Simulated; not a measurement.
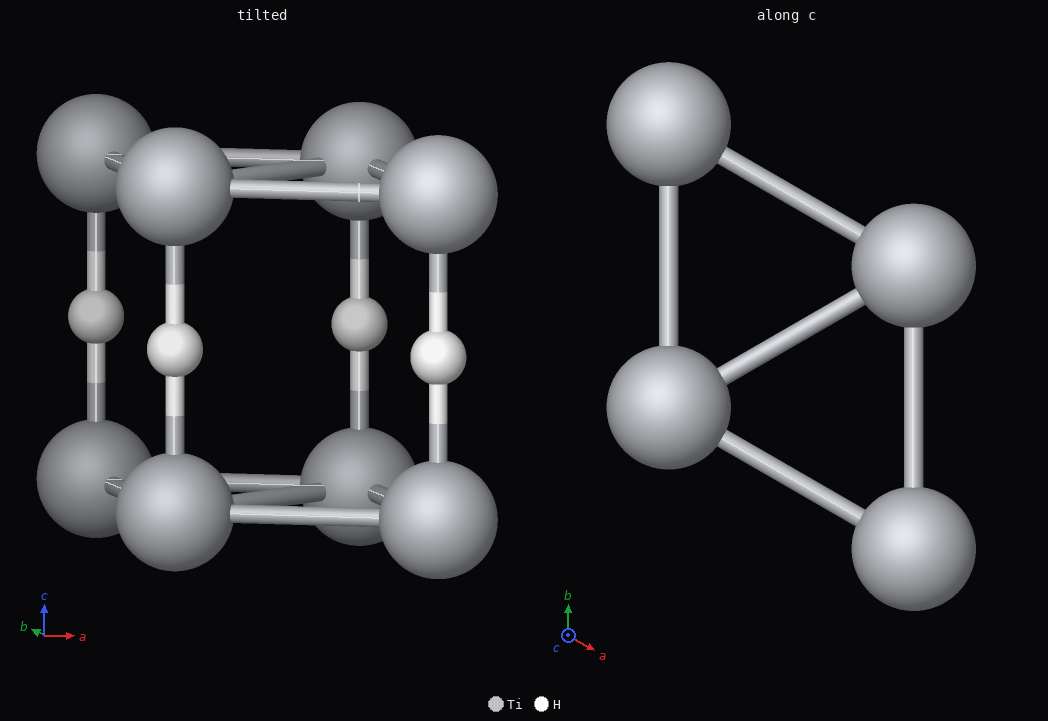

The structure above is drawn in ball-and-stick style and viewed slightly off an axis and along the c axis. Lines trace the edges of the conventional unit cell. Cell: a = 2.89 Å, b = 2.89 Å, c = 3.51 Å, α = 90.00°, β = 90.00°, γ = 120.00°.

The structure comes from a random cell made by a generator, so it need not be a real form of the compound. Earlier steps of the study may have refined or changed the cell and positions. A calculation with the program used it as input.

Question: Characterise what is shown.

Answer: The solid is TiH. The structure has P6/mmm (No. 191) symmetry and a primitive hexagonal lattice. In the cell are 1 Ti, 1 H, which makes 1 formula unit. Neighbours within bonding distance: Ti 8 and H 2. Some metal-metal contacts may not be counted.

Computational set-up: DFT PBE, scalar-relativistic, plane waves, PAW, plane-wave cutoff 420 eV, a 24×24×16 grid in reciprocal space, Gaussian smearing of 0.1 eV, no spin polarisation.

Question: Is it conducting or gapped at this level?

Answer: No gap: in this calculation bands cross the Fermi level.

Question: Give the Bader charge of each element.

Answer: Ti +0.63 e; H -0.63 e.

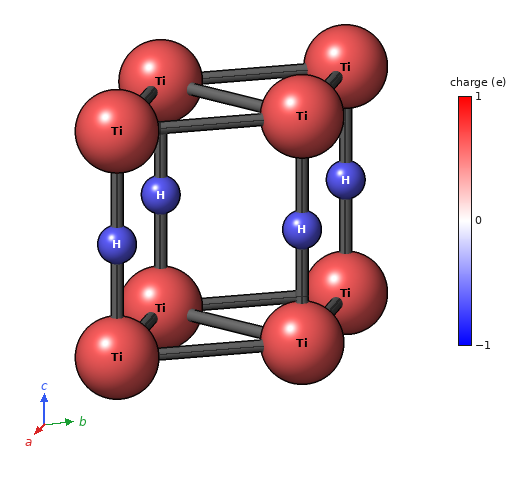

The atoms coloured by those charges. The run's cell of 2 atoms is drawn.

Question: Is the structure relaxed at this level of theory?

Answer: Yes. All forces vanish to within 0.01 eV/Å. The pressure is 0.0 GPa, close to zero.

Run time: the PBE single point behind this (2 atoms in its input) needed 28 s (wall time) on one thread of Intel Xeon Platinum 8488C (Sapphire Rapids), with a peak memory of 0.51 GiB. Command: `dft run input.yaml --threads 1 --pin off --max-ram 2560MiB --backend cpu --events-out ev --progress --plain --runs-dir out`. The host was shared with other jobs. The program was a development build.
